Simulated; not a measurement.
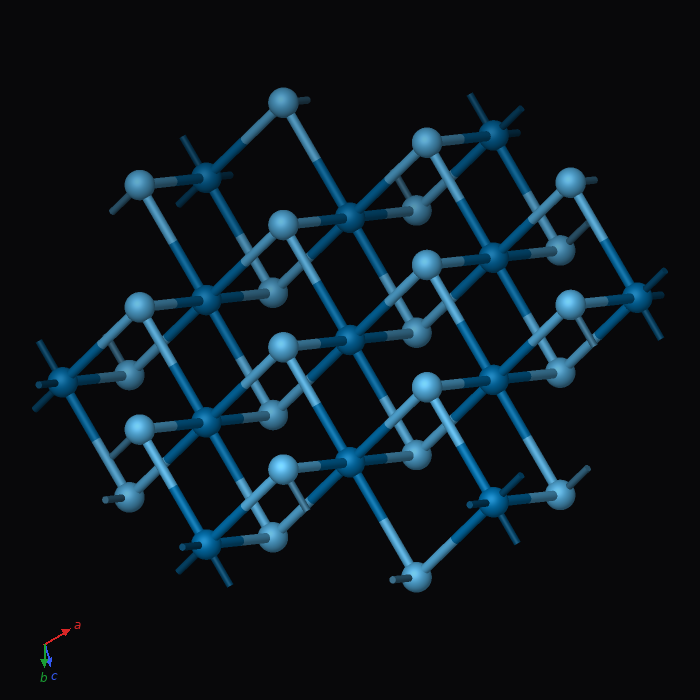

The picture shows a finite piece of the underlying net of a crystal structure, nodes on the atoms' positions. Nodes are coloured by topological kind. One layer is drawn. Edges to nodes outside the piece are drawn as stubs.

What net is this?

A binodal (3,6)-connected, two-periodic (layers) net. It is the kgd net, known from the layers of CdI2 (1T type).

Give point symbol and coordination sequence of each kind of node.

3-connected node: 4^3, sequence 3, 12, 9, 24, 15, 36; 6-connected node: 4^6.6^6.8^3, sequence 6, 6, 18, 12, 30, 18.

The net was derived as follows. Te₂Mo (space group P-3m1, No. 164). Coordinates: the geometry relaxed with DFT, PBE, PAW with the program's default frozen-core files, scalar-relativistic; the starting structure was generated, so it need not be a known form of this composition. Bonds are taken as Mo–Te below 3.1 Å; no other contact counts. Atoms with one bond or none are removed and atoms with two bonds are replaced by edges, until no such atom is left. Te is a 3-connected node; Mo is a 6-connected node, in the ratio 2:1.

Run time: the run behind this (3 atoms in its input) took 1.8 min of wall time on one thread of Intel Xeon Platinum 8488C (Sapphire Rapids). Command: `dft run input.yaml --threads 1 --pin off --max-ram 3072MiB --backend cpu --events-out ev --progress --plain --runs-dir out`. The host was shared, and the program was a development build.
